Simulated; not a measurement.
V (Im-3m, No. 229): the end point of a relaxation with the program, DFT PBE, scalar-relativistic, plane waves, PAW; the starting structure was generated, so it need not be a known form of this composition.

```cif
data_structure
_symmetry_space_group_name_H-M 'P 1'
_symmetry_Int_Tables_number 1
_cell_length_a 2.9970
_cell_length_b 2.9970
_cell_length_c 2.9970
_cell_angle_alpha 90.000
_cell_angle_beta 90.000
_cell_angle_gamma 90.000
_cell_volume 26.92
loop_
_atom_site_label
_atom_site_type_symbol
_atom_site_fract_x
_atom_site_fract_y
_atom_site_fract_z
_atom_site_occupancy
V1 V 0.00000 0.00000 0.00000 1
V2 V 0.50000 0.50000 0.50000 1
```

Q: What will a dark-field STEM-like image along [211] show? Simulated incoherent Z contrast: every atom adds Z^1.6 spread by a probe of 0.59 Å full width; channelling and multiple scattering are left out. The display is stretched by a gamma of 0.8; percentages refer to the linear signal. Shot noise was added.

A: The columns repeat on a rectangular net of 0.87 × 2.12 Å (plane group p2mm). All columns are alike (V). The shortest distance between visible columns is 0.87 Å in projection. Along the beam the structure repeats every 7.34 Å (by the cell; the image doesn't show it).

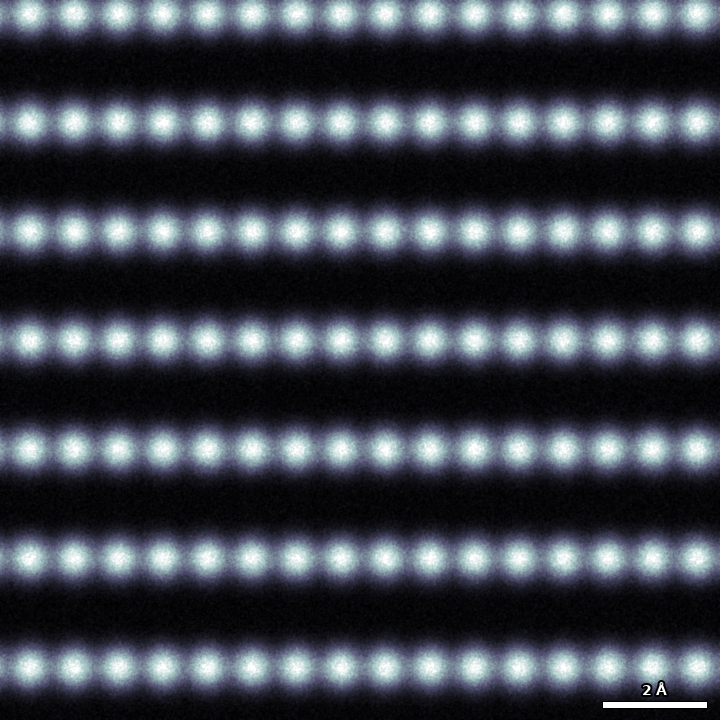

The simulated image.

Run time: the PBE cell relaxation behind this took 35 s of wall time on one thread (processor not recorded). The program was a development build.
